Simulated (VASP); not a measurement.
## Electronic-structure run of SrTiO₃ (part 2 of 2)

Continued. System: SrTiO₃ (P4/mmm, 5 atoms in the cell). Method: Kohn-Sham DFT of a periodic cell, LDA, VASP PAW LDA potentials, recommended, no spin polarisation (VASP 6.6.1); cutoff 520 eV, 8×8×8 k-mesh, Gaussian smearing of 0.02 eV. The structure was built on a prototype by a generator; it need not be a known phase. The run did not end well.

Geometry of the input (Å; fractional positions):
```
4.0281  0.0000  0.0000
0.0000  4.0281  0.0000
0.0000  0.0000  3.7761
Sr 0.0000  0.0000  0.0000
Ti 0.5000  0.5000  0.5000
O  0.5000  0.5000  0.0000
O  0.5000  0.0000  0.5000
O  0.0000  0.5000  0.5000
```

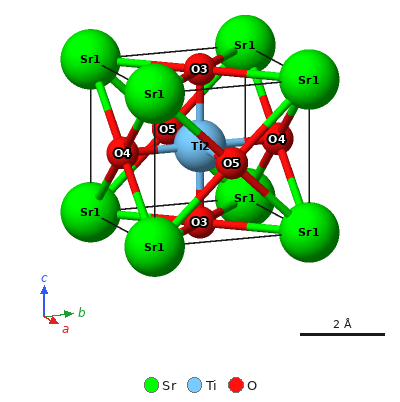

The structure as given in the input (ball-and-stick view of the cell of the calculation, seen slightly off an axis; atoms are numbered from 1 in the order of the input).

**Parts of OUTCAR, continued**
```
   k-points           NKPTS =     75   k-points in BZ     NKDIM =     75   number of bands    NBANDS=     28
   number of dos      NEDOS =    301   number of ions     NIONS =      5
   total plane-waves  NPLWV =  25200
   dimension x,y,z NGX =    30 NGY =   30 NGZ =   28
   dimension x,y,z NGXF=    60 NGYF=   60 NGZF=   56
   ions per type =               1   1   3
   NGX,Y,Z   is equivalent  to a cutoff of  12.38, 12.38, 12.33 a.u.
   NGXF,Y,Z  is equivalent  to a cutoff of  24.76, 24.76, 24.65 a.u.
 SYSTEM =  unknown system
   PREC   = accura    normal or accurate (medium, high low for compatibility)
   ISTART =      0    job   : 0-new  1-cont  2-samecut
   ICHARG =      2    charge: 1-file 2-atom 10-const
   ISPIN  =      1    spin polarized calculation?
   LNONCOLLINEAR =      F non collinear calculations
   LSORBIT =      F    spin-orbit coupling
   LASPH  =      T    aspherical Exc in radial PAW
   ENCUT  =  520.0 eV  38.22 Ry    6.18 a.u.   7.49  7.49  7.02*2*pi/ulx,y,z
   NELM   =     60;   NELMIN=  2; NELMDL= -5     # of ELM steps
   EDIFF  = 0.1E-05   stopping-criterion for ELM
   LREAL  =      F    real-space projection
   EDIFFG = 0.1E-04   stopping-criterion for IOM
   NSW    =      0    number of steps for IOM
   IBRION =     -1    ionic relax: 0-MD 1-quasi-New 2-CG
   NFREE  =      0    steps in history (QN), initial steepest desc. (CG)
   ISIF   =      2    stress and relaxation
   ISYM   =      2    0-nonsym 1-usesym 2-fastsym
   POTIM  = 0.5000    time-step for ionic-motion
   TEBEG  =    0.0;   TEEND  =   0.0 temperature during run
   PSTRESS=    0.0 pullay stress
   NELECT =      40.0000    total number of electrons
   NUPDOWN=      -1.0000    fix difference up-down
   EMIN   =  10.00;   EMAX   =-10.00  energy-range for DOS
   EFERMI =   0.00;   METHOD = LEGACY
   ISMEAR =     0;   SIGMA  =   0.02  broadening in eV -4-tet -1-fermi 0-gaus
   EFERMI_NEDOS =   21; number of points for ismear=-14 and -15
   IALGO  =     68    algorithm
   IMIX   =      4    mixing-type and parameters
     AMIX     =   0.40;   BMIX     =  1.00
     AMIX_MAG =   1.60;   BMIX_MAG =  1.00
  volume/ion in A,a.u.               =      12.25        82.69
  Fermi-wavevector in a.u.,A,eV,Ry     =   1.420194  2.683777 27.442282  2.016951
  Thomas-Fermi vector in A             =   2.541135
   LORBIT       =      0    0 simple, 1 ext, 2 COOP (PROOUT), +10 PAW based schemes
   GGA     = CA    functional components
   LHFCALC =     F    Hartree Fock is set to
   AEXX    =    0.0000 exact exchange contribution
   IVDW    =     0    specifies the selected vdW correction
   LEPSILON=     F    determine dielectric tensor
   LRPA    =     F    only Hartree local field effects (RPA)
 non-spin polarized calculation
 RMM-DIIS sequential band-by-band and
 Gauss-broadening in eV      SIGMA  =   0.02
  energy-cutoff  :      520.00
  volume of cell :       61.27
 maximum number of plane-waves:      1670
 NGX is ok and might be reduce to    30
   NGX = 15   NGY = 15   NGZ = 15

 number of electron      39.9999976 magnetization

 Free energy of the ion-electron system (eV)
  ---------------------------------------------------
  ext. energy  EPLUGINS =         0.00000000
  ---------------------------------------------------
  free energy    TOTEN  =       -43.93076470 eV

  energy without entropy =      -43.93076470  energy(sigma->0) =      -43.93076470

 E-fermi :   3.8907     XC(G=0): -11.6467     alpha+bet :-13.6213

 val. band max:        3.6635626162   @ k =   0.5000   0.5000   0.5000
 cond. band min:       5.2775515758   @ k =   0.0000   0.0000   0.0000
 fundamental gap:      1.6139889597
 Fermi energy:         3.8907168056

 k-point     1 :       0.0000    0.0000    0.0000
  band No.  band energies     occupation
      1     -52.1812      2.00000
      2     -28.9378      2.00000
      3     -28.8675      2.00000
      4     -28.7981      2.00000
      5     -28.7981      2.00000
      6     -13.4701      2.00000
      7     -12.4714      2.00000
      8     -12.2488      2.00000
      9     -11.0568      2.00000
     10     -11.0568      2.00000
     11     -10.9704      2.00000
     12       0.6898      2.00000
     13       0.6898      2.00000
     14       1.0596      2.00000
     15       2.4413      2.00000
     16       2.4413      2.00000
     17       2.6678      2.00000
     18       3.2538      2.00000
     19       3.2538      2.00000
     20       3.3180      2.00000
     21       5.2776      0.00000
     22       5.3934      0.00000
     23       5.3934      0.00000
     24       7.5491      0.00000
     25       7.9502      0.00000
     26       8.5397      0.00000
     27       9.1320      0.00000
     28       9.4975      0.00000

 k-point     2 :       0.1250    0.0000    0.0000
  band No.  band energies     occupation
      1     -52.1811      2.00000
      2     -28.9469      2.00000
      3     -28.8672      2.00000
      4     -28.7978      2.00000
      5     -28.7934      2.00000
      6     -13.4964      2.00000
      7     -12.4527      2.00000
      8     -12.2795      2.00000
      9     -11.0517      2.00000
     10     -10.9651      2.00000
     11     -10.9330      2.00000
     12       0.5376      2.00000
     13       0.6747      2.00000
     14       1.0549      2.00000
     15       2.2709      2.00000
     16       2.3098      2.00000
     17       2.4839      2.00000
     18       2.7942      2.00000
     19       3.1640      2.00000
     20       3.2244      2.00000
     21       5.4128      0.00000
     22       5.6012      0.00000
     23       5.7006      0.00000
     24       7.7425      0.00000
     25       8.2411      0.00000
     26       8.7853      0.00000
     27       9.3582      0.00000
     28       9.8147      0.00000

 k-point     3 :       0.2500    0.0000    0.0000
  band No.  band energies     occupation
      1     -52.1807      2.00000
      2     -28.9677      2.00000
      3     -28.8665      2.00000
      4     -28.7970      2.00000
      5     -28.7834      2.00000
      6     -13.5817      2.00000
      7     -12.4421      2.00000
      8     -12.2400      2.00000
      9     -11.0393      2.00000
     10     -10.9521      2.00000
     11     -10.6857      2.00000
     12       0.1645      2.00000
     13       0.6388      2.00000
     14       1.0482      2.00000
     15       1.9036      2.00000
     16       1.9213      2.00000
     17       2.0546      2.00000
     18       2.0901      2.00000
     19       3.0439      2.00000
     20       3.0789      2.00000
     21       5.4606      0.00000
     22       6.2542      0.00000
     23       6.3205      0.00000
     24       7.8286      0.00000
     25       9.0205      0.00000
     26       9.3892      0.00000
     27       9.9121      0.00000
     28      10.7578      0.00000

 k-point     4 :       0.3750    0.0000    0.0000
  band No.  band energies     occupation
      1     -52.1804      2.00000
      2     -28.9875      2.00000
      3     -28.8658      2.00000
      4     -28.7963      2.00000
      5     -28.7743      2.00000
      6     -13.6847      2.00000
      7     -12.4508      2.00000
      8     -12.1115      2.00000
      9     -11.0267      2.00000
     10     -10.9391      2.00000
     11     -10.4819      2.00000
     12      -0.2249      2.00000
     13       0.6045      2.00000
     14       1.0553      2.00000
     15       1.3026      2.00000
     16       1.5919      2.00000
     17       1.7451      2.00000
     18       1.7880      2.00000
     19       2.9687      2.00000
     20       2.9714      2.00000
     21       5.5099      0.00000
     22       6.8255      0.00000
     23       6.8597      0.00000
     24       7.8570      0.00000
     25      10.0194      0.00000
     26      10.5017      0.00000
     27      11.6929      0.00000
     28      12.2209      0.00000

 k-point     5 :       0.5000    0.0000    0.0000
  band No.  band energies     occupation
      1     -52.1802      2.00000
      2     -28.9954      2.00000
      3     -28.8655      2.00000
      4     -28.7960      2.00000
      5     -28.7708      2.00000
      6     -13.7296      2.00000
      7     -12.4530      2.00000
      8     -12.0459      2.00000
      9     -11.0215      2.00000
     10     -10.9337      2.00000
     11     -10.4063      2.00000
     12      -0.3930      2.00000
     13       0.5911      2.00000
     14       1.0677      2.00000
     15       1.0816      2.00000
     16       1.4747      2.00000
     17       1.6058      2.00000
     18       1.6909      2.00000
     19       2.9321      2.00000
     20       2.9430      2.00000
     21       5.5307      0.00000
     22       7.0506      0.00000
     23       7.0710      0.00000
     24       7.8649      0.00000
     25      10.3027      0.00000
     26      10.7616      0.00000
     27      12.1306      0.00000
     28      13.5117      0.00000

 [... the levels of 18 k-points are left out ...]

 k-point    24 :       0.5000    0.1250    0.1250
  band No.  band energies     occupation
      1     -52.1797      2.00000
      2     -28.9765      2.00000
      3     -28.8813      2.00000
      4     -28.8026      2.00000
      5     -28.7828      2.00000
      6     -13.5482      2.00000
      7     -12.4013      2.00000
      8     -12.2258      2.00000
      9     -11.0281      2.00000
     10     -10.7710      2.00000
     11     -10.4802      2.00000
     12      -0.4178      2.00000
     13       0.3225      2.00000
     14       0.4884      2.00000
     15       0.8558      2.00000
     16       0.8827      2.00000
     17       2.1885      2.00000
     18       2.1918      2.00000
     19       2.5037      2.00000
     20       2.6640      2.00000
     21       6.1043      0.00000
     22       7.0715      0.00000
     23       7.1195      0.00000
     24       8.5425      0.00000
     25      10.6654      0.00000
     26      11.1124      0.00000
     27      12.1349      0.00000
     28      12.5174      0.00000

 [... further k-points ...]

------------------------ aborting loop EDIFF was not reached (unconverged)  ----------------------------

  FORCE on cell =-STRESS in cart. coord.  units (eV):
  Direction    XX          YY          ZZ          XY          YZ          ZX
  --------------------------------------------------------------------------------------
  -------------------------------------------------------------------------------------
  Total       -5.7625203     -5.7625203     -0.0365352      0.0000000     -0.0000000      0.0000000
  in kB     -150.6889939   -150.6889939     -0.9553893      0.0000000     -0.0000000      0.0000000
  external PRESSURE =    -100.7777924 kB  Pullay stress =       0.0000000 kB

 VOLUME and BASIS-vectors are now :
 -----------------------------------------------------------------------------
  energy-cutoff  :      520.00
  volume of cell :       61.27
      direct lattice vectors                 reciprocal lattice vectors
     4.028083365  0.000000000  0.000000000     0.248257027  0.000000000  0.000000000
     0.000000000  4.028083365  0.000000000     0.000000000  0.248257027  0.000000000
     0.000000000  0.000000000  3.776109833     0.000000000  0.000000000  0.264822806

 POSITION                                       TOTAL-FORCE (eV/Angst)
 -----------------------------------------------------------------------------------
      0.00000      0.00000      0.00000         0.000000      0.000000      0.000000
      2.01404      2.01404      1.88805         0.000000      0.000000      0.000000
      2.01404      2.01404      0.00000         0.000000      0.000000      0.000000
      2.01404      0.00000      1.88805         0.000000      0.000000      0.000000
      0.00000      2.01404      1.88805         0.000000      0.000000      0.000000
 -----------------------------------------------------------------------------------
    total drift:                               -0.000000      0.000000     -0.000000

  FREE ENERGIE OF THE ION-ELECTRON SYSTEM (eV)
  ---------------------------------------------------
  free  energy   TOTEN  =       -43.9307647037 eV

  energy  without entropy=      -43.9307647037  energy(sigma->0) =      -43.93076470
```

**CONTCAR**
```
SrTiO3
   1.00000000000000
     4.0280833649999996    0.0000000000000000    0.0000000000000000
     0.0000000000000000    4.0280833649999996    0.0000000000000000
     0.0000000000000000    0.0000000000000000    3.7761098331000000
  Sr              Ti              O
     1     1     3
Direct
     0.0000000000000000    0.0000000000000000    0.0000000000000000
     0.5000000000000000    0.5000000000000000    0.5000000000000000
     0.5000000000000000    0.5000000000000000    0.0000000000000000
     0.5000000000000000    0.0000000000000000    0.5000000000000000
     0.0000000000000000    0.5000000000000000    0.5000000000000000

  0.00000000E+00  0.00000000E+00  0.00000000E+00
  0.00000000E+00  0.00000000E+00  0.00000000E+00
  0.00000000E+00  0.00000000E+00  0.00000000E+00
  0.00000000E+00  0.00000000E+00  0.00000000E+00
  0.00000000E+00  0.00000000E+00  0.00000000E+00
```

**Outcome**

- outcome: not converged
- space group (tolerance 0.01 Å): P4/mmm (123)
- wall time: 5 min
- peak memory: 0.23 GiB

**Diagnosis**

The run did not converge. Its last values aren't those of a finished run.

Hardware: one MPI rank of Intel Xeon Platinum 8559C (Emerald Rapids). The host was shared with other jobs.
